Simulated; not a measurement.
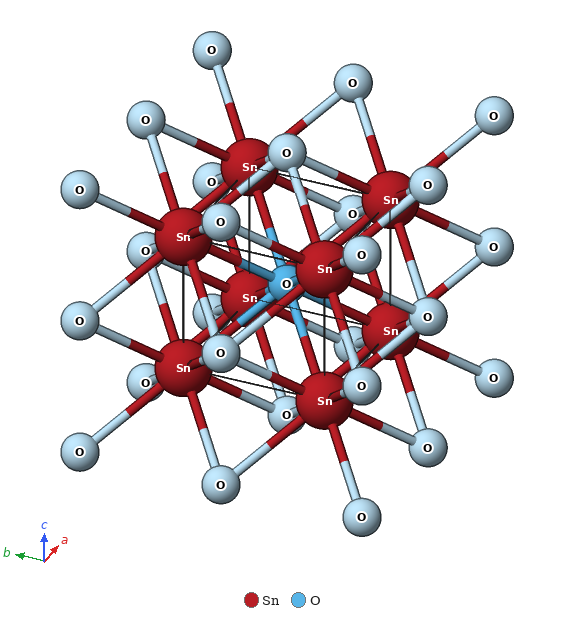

The image is a ball-and-stick drawing of a crystal, viewed from a general direction. Thin lines show the simulation cell, with boundary atoms drawn in all their periodic places. Atoms outside the box are added where they are bonded to one inside, in fainter colours.

The program read this input:
```yaml
crystal:
  lattice:
    - [3.1034067828, 0.0, 0.0]
    - [0.0, 3.1034067828, 0.0]
    - [0.0, 0.0, 3.0059598098]
  atoms:
    - { symbol: Sn, position: [0.0, 0.0, 0.0] }
    - { symbol: O, position: [0.5, 0.5, 0.5] }
kpoints:
  mp_grid: { grid: [8, 8, 8] }
  band_path:
    path:
      - [0.0, 0.0, 0.0]
      - [0.0, 0.5, 0.0]
      - [0.5, 0.5, 0.0]
      - [0.5, 0.5, 0.5]
      - [0.0, 0.125, -0.5]
    npoints: 1
hamiltonian:
  xc: r2scan
scf:
  occupations: { method: fermi_dirac, width: 0.02 }
  n_extra_bands: 4
output:
  forces: true
  stress: true
  eigenvalues: true
  write_density: true
  write_potential: true
  elf: true
  volumetric_format: npy
```
Run as:
```sh
dft run input.yaml --threads 4 --pin off --max-ram 3686MiB --backend cpu --events-out ev --progress --plain --runs-dir out
```

Theory: DFT, r2SCAN, plane waves, PAW. Numerical settings: an energy cutoff of 500 eV, an 8×8×8 sampling of the Brillouin zone, Fermi-Dirac smearing of 0.02 eV, no spin polarisation.

### Classify it as metallic or gapped, with the value.

No gap: in this calculation bands cross the Fermi level.

### State the hydrostatic pressure.

The computed pressure is 3.7 GPa (compressed: it would expand). The stress isn't hydrostatic: its largest component is 5.9 GPa in size.

Starting structure: a structure type filled with these elements by a generator (whether the compound takes this form wasn't checked). The cell was then strained or its atoms displaced on purpose. A calculation with the program used it as input.

Run time: the r2SCAN single point behind this (2 atoms in its input) took 1.5 s of wall time on 4 threads (processor not recorded). The program was a development build.
